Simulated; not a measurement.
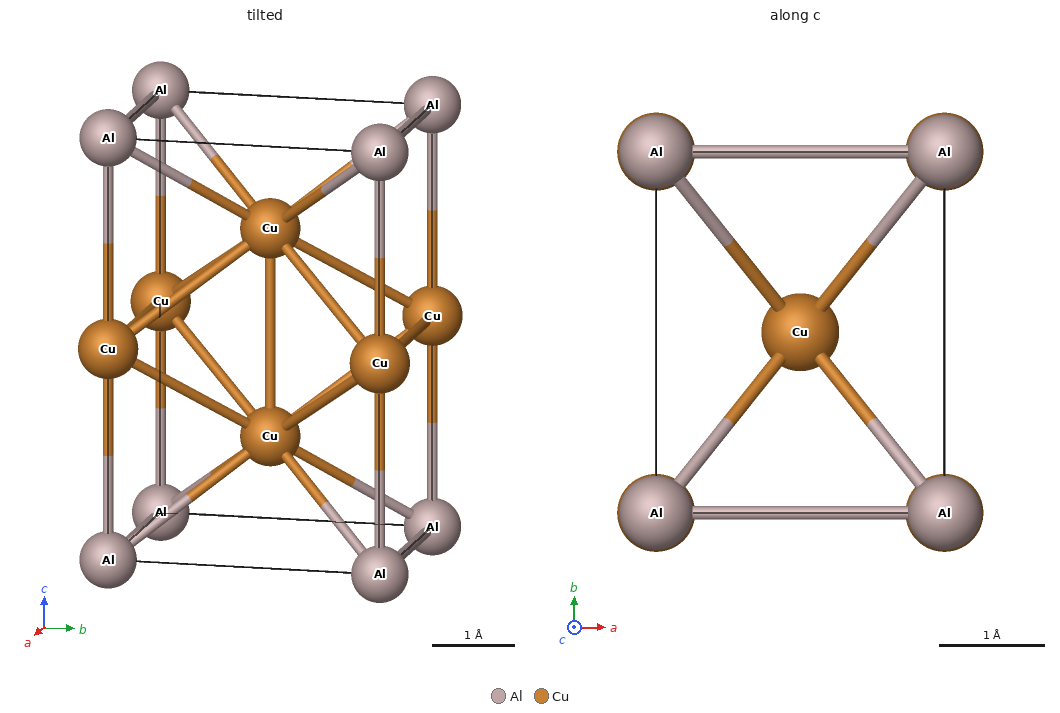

Structure drawing (ball-and-stick), viewed slightly off an axis and along the c axis. One conventional unit cell is framed, with atoms on its boundary repeated. Cell: a = 2.75 Å, b = 3.44 Å, c = 5.33 Å, α = 90.00°, β = 90.00°, γ = 90.00°.

Origin of the cell: a structure type filled with these elements by a generator (whether the compound takes this form wasn't checked). Earlier steps of the study, as a rule a relaxation of our own, may have changed the cell and positions, so they can lie some per cent off the listed ones. It went into a calculation with the program.

Characterise what is shown.

Answer. Formula: AlCu₃. Symmetry: Pmmm (No. 47), primitive orthorhombic lattice. In the cell are 1 Al, 3 Cu, which makes 1 formula unit. Al is coordinated by ten Cu and two Al in a distorted cuboctahedral arrangement (about 2.6 to 2.7 Å to Cu, 2.7 Å to Al). Cu takes two kinds of site: 2t with eight Cu and four Al in a distorted cuboctahedral arrangement (about 2.6 to 2.7 Å to Cu, 2.6 Å to Al); 1c with ten Cu and two Al in a distorted cuboctahedral arrangement (about 2.6 to 2.7 Å to Cu, 2.7 Å to Al). The bonds build a three-dimensional framework.

The numbers come from an electronic-structure code, DFT PBE, scalar-relativistic, plane waves, PAW, using wavefunction cutoff 420 eV, Brillouin-zone sampling on a 16×14×10 mesh, Gaussian smearing of 0.1 eV, no spin polarisation.

Predict the gap.

Answer. No gap: in this calculation bands cross the Fermi level.

What does a Bader analysis give?

Answer. Al +1.27 e; Cu -0.55 to -0.18 e.

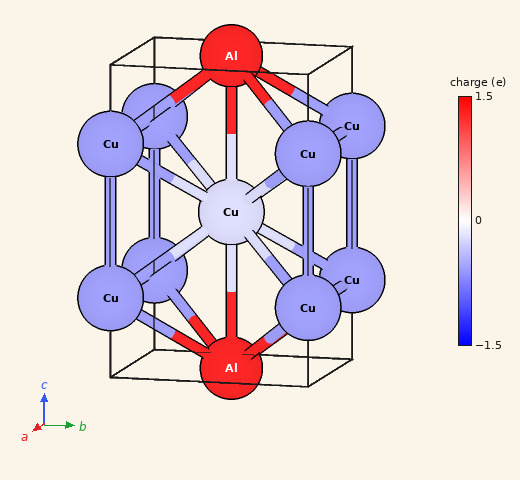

The atoms coloured by those charges. The run's cell of 4 atoms is drawn, so axes and origin can differ from the first picture.

Has the structure come to rest?

Answer. Yes. All forces vanish to within 0.01 eV/Å. The pressure is 0.0 GPa, close to zero.

Run time: the PBE single point behind this (4 atoms in its input) took 2.2 min (wall time) on one thread of Arm Neoverse V2, with a peak memory of 1 GiB. The command was `dft run input.yaml --threads 1 --pin off --max-ram 3072MiB --backend cpu --events-out ev --progress --plain --runs-dir out`. The host was shared, so the time is rough. The program was a development build.
